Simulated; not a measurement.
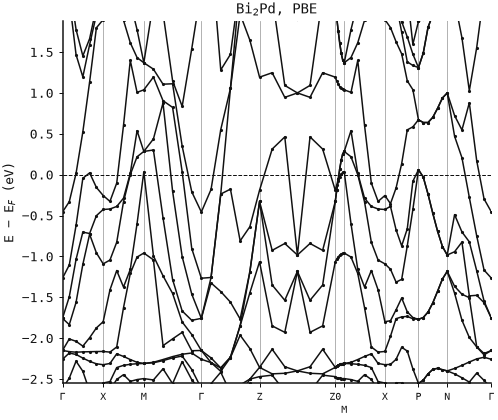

Band structure. Energies are counted from the Fermi level. The path runs straight from each named point to the next. The path has few k points, so lines between them are rough.

**Which Bravais lattice do the labels of the path belong to?**

A body-centred tetragonal lattice: the path Γ–X–M–Γ–Z–Z0–M–X–P–N–Γ runs through the special points of its Brillouin zone.

The material is Bi$_{2}$Pd, space group I4/mcm (No. 140), 6 atoms in the cell, a structure borrowed from another compound.

Method: DFT with PBE, PAW plane waves, no spin polarisation, 8×8×8 k mesh, 420 eV cutoff.

**Is there a gap at the Fermi level?**

A metal: bands cross the Fermi level along this path.

**Which levels at N lie nearest to the Fermi level?**

At N the nearest levels lie 0.98 eV below and 1.00 eV above the Fermi level.

The structure was built from a prototype or by substitution, so it need not be a known phase. Spin-orbit coupling is left out, which matters for Bi.

Time and hardware: the run behind this (6 atoms in its input) took 69 s (wall time) on one thread (processor not recorded). The program was a development build.
